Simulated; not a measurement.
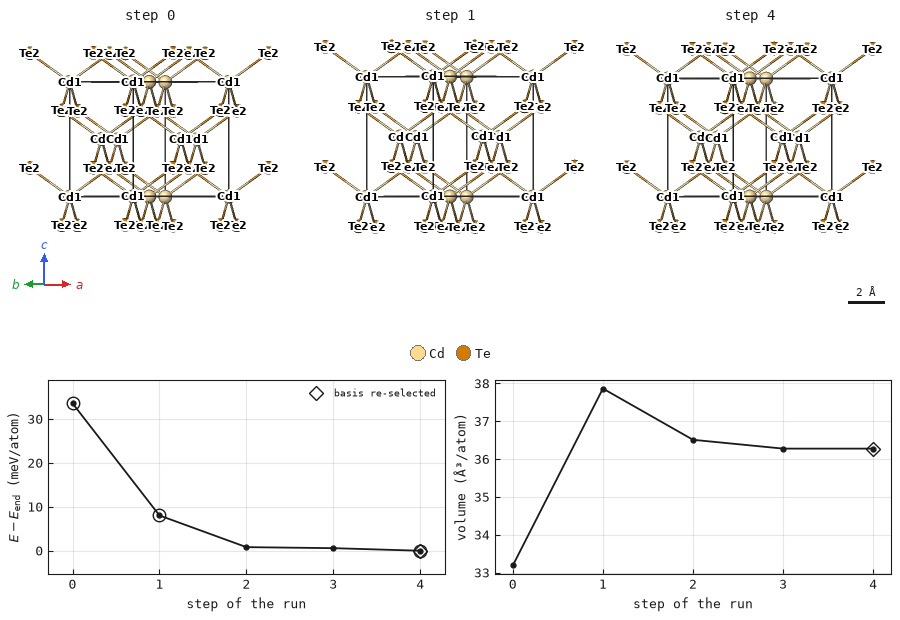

Frames of a relaxation of crystalline CdTe (built on the zincblende type), marked on the history of the run. Style: ball-and-stick. Shown: the conventional cell (4 times the calculation's cell), from a free direction. Lengths and directions refer to the drawn axes.

Level of theory: DFT, PBE, plane waves, PAW. Set-up: plane-wave cutoff 420 eV; k-point mesh 6 × 6 × 6; occupations fermi dirac; smearing width 0.02 eV; no spin polarisation; cell and atoms relaxed; force threshold 0.005 eV/Å.

Describe the path.

Answer. The atoms keep their places relative to the cell (all moves are under 0.005 Å). Cell: a = b = c 6.427 → 6.621 Å (+3.0 %). Volume +9.3 %. Near-neighbour distances that change, for instance: Cd1–Te2 2.783 → 2.867 Å. The space group stays F-43m (No. 216). After 3 accepted moves (4 points after the start) the energy has fallen by 33.6 meV per atom. All forces vanish by symmetry, so only the cell relaxes. Pressure: 3.83 GPa at the start and −0.03 GPa at the end. The SCF was repeated once at an unchanged geometry on a basis and grid sized afresh for the cell, which shifted the energy by 0.6 meV per atom at most. Energy changes below include the shifts from bases selected anew. From step 0 to 1: volume +14.1 %, energy −25.5 meV per atom. From step 1 to 4: volume −4.2 %, energy −8.0 meV per atom.

```json
{"step": "0", "E − E(0), meV/atom": "0.00", "pressure, GPa": "3.83", "volume, Å³/atom": "33.189", "note": ""}
{"step": "1", "E − E(0), meV/atom": "-25.55", "pressure, GPa": "-1.37", "volume, Å³/atom": "37.865", "note": ""}
{"step": "2", "E − E(0), meV/atom": "-32.76", "pressure, GPa": "-0.24", "volume, Å³/atom": "36.511", "note": ""}
{"step": "3", "E − E(0), meV/atom": "-32.99", "pressure, GPa": "-0.02", "volume, Å³/atom": "36.278", "note": ""}
{"step": "4", "E − E(0), meV/atom": "-33.58", "pressure, GPa": "-0.03", "volume, Å³/atom": "36.278", "note": "same geometry, new basis"}
```

Time and hardware: the PBE relaxation behind this (2 atoms in its input) took 3.9 s of wall time on 4 threads of Arm Neoverse V2, with a peak memory of 0.38 GiB. The command was `dft run input.yaml --threads 4 --pin off --max-ram 7372MiB --backend cpu --events-out ev --progress --plain --runs-dir out`. The host was shared, and the program was a development build.
